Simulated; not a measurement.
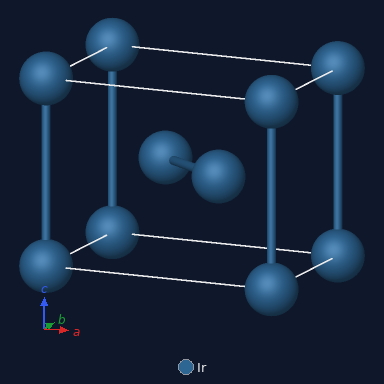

System: Ir, space group P6/mmm (No. 191). The picture shows the conventional cell.

Structure:
```xyz
3
Lattice="4.3788 0.0000 0.0000 -2.1894 3.7921 0.0000 0.0000 0.0000 2.7022" Properties=species:S:1:pos:R:3 pbc="T T T"
Ir    4.3788    0.0000    0.0000
Ir    0.0000    2.5281    1.3511
Ir    2.1894    1.2640    1.3511
```

One of the inputs:
```
crystal:
  lattice:
    - [4.3196161611, 0.0, 0.0]
    - [-2.1598080805, 3.7408973301, 0.0]
    - [0.0, 0.0, 2.6657272472]
  atoms:
    - { symbol: Ir, position: [1.0, 0.0, 0.0], spin: 1.0 }
    - { symbol: Ir, position: [0.3333333333, 0.6666666667, 0.5], spin: 1.0 }
    - { symbol: Ir, position: [0.6666666667, 0.3333333333, 0.5], spin: 1.0 }
hamiltonian:
  xc: pbe
  pseudopotentials:
    kind: paw
    paw:
      Ir: "pseudopotentials/Ir.paw"
basis:
  ecutwfc: 420
  fft_grid_basis: typed
kpoints:
  mp_grid: { grid: [11, 11, 15], shift: [0, 0, 0] }
magnetization:
  spin_polarized: true
scf:
  occupations: { method: fermi_dirac, width: 0.05 }
output:
  stress: true
```

How it was computed, with an electronic-structure code: plane-wave DFT, scalar-relativistic PAW made under PBE with cores redone for the functional, no dispersion; the given relaxed cell is scaled uniformly, energy at zero smearing counts from the unscaled cell, pressure at the given Fermi-Dirac smearing is positive in compression. Level: PBE, spin-polarised. The state reached is without moments.

```tsv
setting	value
wave cutoff	420 eV
smearing width	0.05 eV
k mesh	11×11×15
```

V(given) is 14.96 Å³/atom.

Describe the result: the energy change per atom and pressure against V/V(given). The V/V(given) takes the values 0.88, 0.92, 0.96, 1.00, 1.04, 1.08, 1.12.

A third-order Birch–Murnaghan fit gives V0 = 14.95 Å³/atom, B0 = 323 GPa and B′ = 5.1. The energy change per atom is 280 meV at V/V(given) 0.88 and 174 meV at 1.12; the lowest computed point is at V/V(given) 1.00 (0 meV), in a single well. The pressure falls from 56.98 GPa at V/V(given) 0.88 to −27.34 GPa at 1.12, and changes sign near 1.00.

| V/V(given) | energy change per atom (meV) | pressure (GPa) |
| --- | --- | --- |
| 0.88 | 280 | 56.98 |
| 0.92 | 113 | 33.26 |
| 0.96 | 26 | 14.63 |
| 1.00 | 0 | −0.01 |
| 1.04 | 23 | −11.47 |
| 1.08 | 83 | −20.41 |
| 1.12 | 174 | −27.34 |

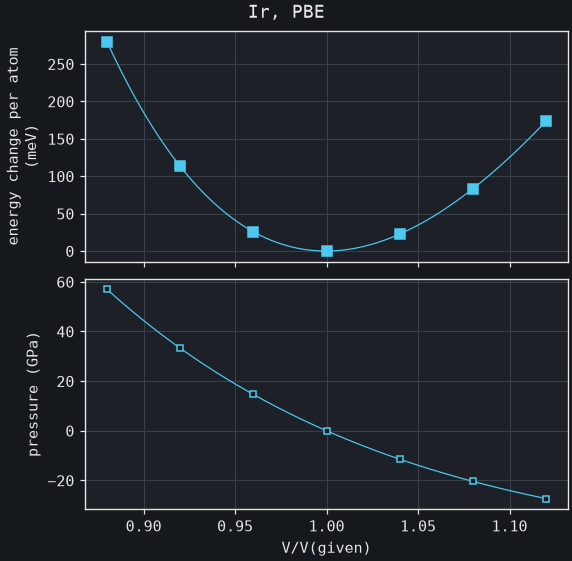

Cost: 7 timed runs behind this (PBE equation of state; inputs of 3 atoms) took 9.7 to 17 s of wall time each (median 13 s), on 2 threads of Arm Neoverse V2. Launch command: `dft run input.yaml --threads 2 --pin off --max-ram 6144MiB --backend cpu --events-out ev --progress --plain --runs-dir out`. The hosts were shared with other jobs. The program was a development build.
